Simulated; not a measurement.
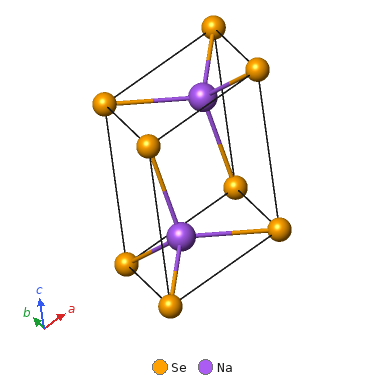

System: Na₂Se, space group Fm-3m (No. 225) (cell built by us, not taken from a database). The picture shows the cell.

Input file:
```
crystal:
  lattice:
    - [0.0, 3.3910116733, 3.3910116733]
    - [3.3910116733, 0.0, 3.3910116733]
    - [3.3910116733, 3.3910116733, 0.0]
  atoms:
    - { symbol: Se, position: [0.0, 0.0, 0.0] }
    - { symbol: Na, position: [0.25, 0.25, 0.25] }
    - { symbol: Na, position: [0.75, 0.75, 0.75] }
kpoints:
  mp_grid: { grid: [6, 6, 6] }
hamiltonian:
  xc: pbe
scf:
  occupations: { method: fixed }
dielectric: {}
```

Computed with an electronic-structure code: Born effective charges by linear response at the zone centre, in units of the proton charge, Cartesian axes of the given cell; DFT, PBE, plane waves, PAW. Level: PBE, no spin polarisation.

- periodic directions: 3
- potentials: PAW
- wave cutoff: 420 eV
- k mesh: 6×6×6

What does the calculation give for the mean Born effective charge of each atom? The cases: Se; Na 1; Na 2.

The largest in size is that of Se, −1.94 e, and the charges add up to 0.00 e. The charges are isotropic.

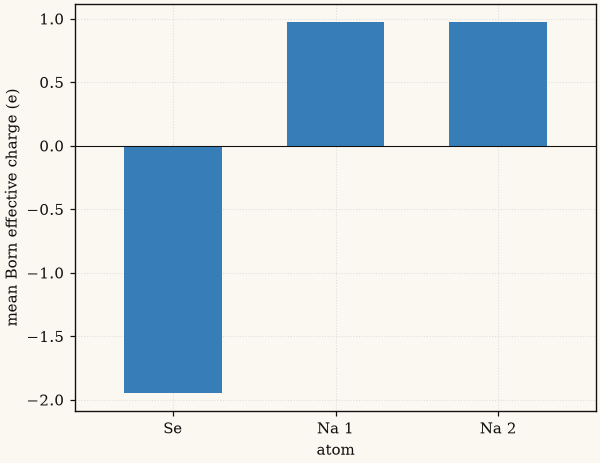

Time and hardware: the run behind this (3 atoms in its input) needed 29 s of wall time on 2 threads (processor not recorded). The program was a development build.
